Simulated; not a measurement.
This input was run:

```
crystal:
  lattice:
    - [-2.8907117544, 2.8907117544, 5.7715587761]
    - [2.8907117544, -2.8907117544, 5.7715587761]
    - [2.8907117544, 2.8907117544, -5.7715587761]
  atoms:
    - { symbol: Al, position: [0.75, 0.25, 0.5] }
    - { symbol: As, position: [0.1327466508, 0.6064887667, 0.0] }
    - { symbol: Al, position: [0.5, 0.5, 0.0] }
    - { symbol: As, position: [0.8672533492, 0.8672533492, 0.473742116] }
    - { symbol: Al, position: [0.25, 0.75, 0.5] }
    - { symbol: As, position: [0.6064887667, 0.1327466508, 0.0] }
    - { symbol: In, position: [0.0, 0.0, 0.0] }
    - { symbol: As, position: [0.3935112333, 0.3935112333, 0.526257884] }
kpoints:
  mp_grid: { grid: [6, 6, 6] }
  band_path:
    path:
      - [0.0, 0.0, 0.0]
      - [0.0, 0.0, 0.5]
      - [0.25, 0.25, 0.25]
      - [0.0, 0.5, 0.0]
      - [0.5, 0.5, -0.5]
      - [0.3127138322, 0.6872861678, -0.3127138322]
      - [-0.3127138322, 0.3127138322, 0.3127138322]
      - [-0.1254276645, 0.1254276645, 0.5]
      - [0.5, 0.5, -0.1254276645]
    npoints: 1
hamiltonian:
  xc: pbe
scf:
  occupations: { method: fixed }
  n_extra_bands: 12
magnetization:
  noncollinear: true
  spin_orbit: true
output:
  forces: true
  stress: true
  eigenvalues: true
```

Launched with:
```bash
dft run input.yaml --threads 4 --pin off --max-ram 6451MiB --backend cpu --events-out ev --progress --plain --runs-dir out
```

Predict the main features of the density of states.

There is a gap; over the k points computed it is 1.25 eV (direct among those points). The upper group of valence states starts about 5.7 eV under the valence-band top, with a gap beneath it; it holds about 24 electrons a cell. Within the window shown, the tallest peak of the filled states lies 5.3 eV under the valence-band top, at about 9.9 states per eV and cell.

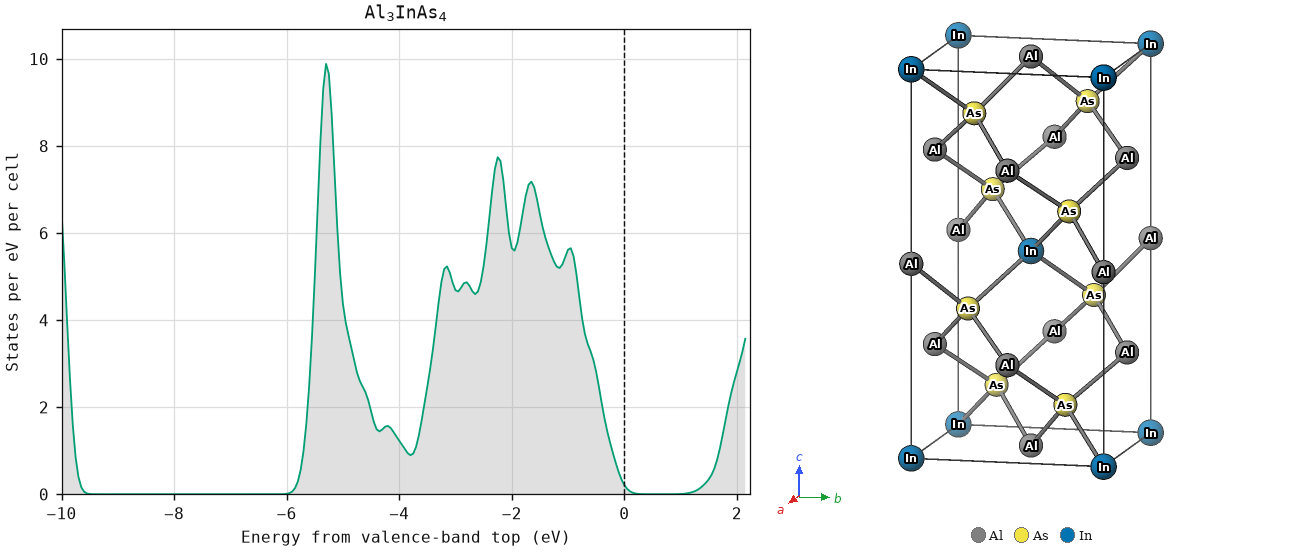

Density of states, beside the structure. Energies are counted from the top of the valence band. The curve is built from the levels of the k mesh with Gaussians 0.3 eV wide, which also blur the band edges.

Run time: the run behind this (8 atoms in its input) needed 55 s (wall time) on 4 threads of Arm Neoverse V2. The host was shared with other jobs. The program was a development build.
